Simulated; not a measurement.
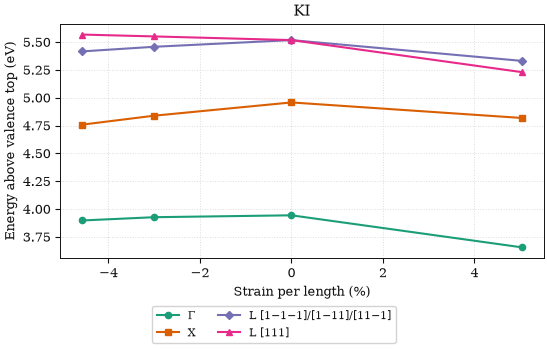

Lowest conduction level at each named k point, counted from the valence-band top at Γ.

System: rocksalt KI, space group Fm-3m, 2 atoms in the primitive cell, relaxed with r2SCAN; unstrained, cubic a = 7.089 Å. The cell is strained biaxially in the (111) plane; the length along [111] is relaxed again with r2SCAN. Points keep the names of the unstrained cell; those that the strain makes unlike carry their directions on the cubic axes x, y, z. Method: PBE, built-in PAW set, no spin polarisation, no spin-orbit coupling, 6×6×6 k mesh, 420 eV cutoff, Fermi-Dirac smearing of 0.02 eV.

### How does the strain split the L points of the conduction band?

Unstrained, the L points are equivalent. At +5.03 % the lowest conduction level is 5.23 eV at L [111] and 5.33 eV at L [1−1−1]/[1−11]/[11−1] above the valence top, a splitting of 0.10 eV, or 20 meV for each 1 % of strain on average.

### Which of these conduction levels is lowest, and does that change?

The lowest is the one at Γ, over the whole range, so among these points the gap stays direct.

The values:
```
 strain  Γ (eV)  X (eV)  L [1−1−1]/[1−11]/[11−1] (eV)  L [111] (eV)
−4.57 %    3.90    4.76                          5.42          5.57
   −3 %    3.93    4.84                          5.46          5.55
    0 %    3.94    4.96                          5.52          5.52
+5.03 %    3.66    4.82                          5.33          5.23
```

The strain splits the threefold valence top at Γ, and levels count from its highest part. Spin-orbit coupling is left out, which matters for I. LDA, GGA and most meta-GGA functionals understate gaps.

Run times: 4 timed runs behind this (PBE single point; inputs of 2 atoms) needed 1.1 to 3.8 s of wall time each, on 2 to 4 threads of Arm Neoverse V2 or Intel Xeon Platinum 8259CL (Skylake/Cascade Lake), where recorded. Launch command of the longest: `dft run input.yaml --threads 2 --pin off --max-ram 2211MiB --backend cpu --events-out ev --progress --plain --runs-dir out`. Some hosts were shared, and the program was a development build.
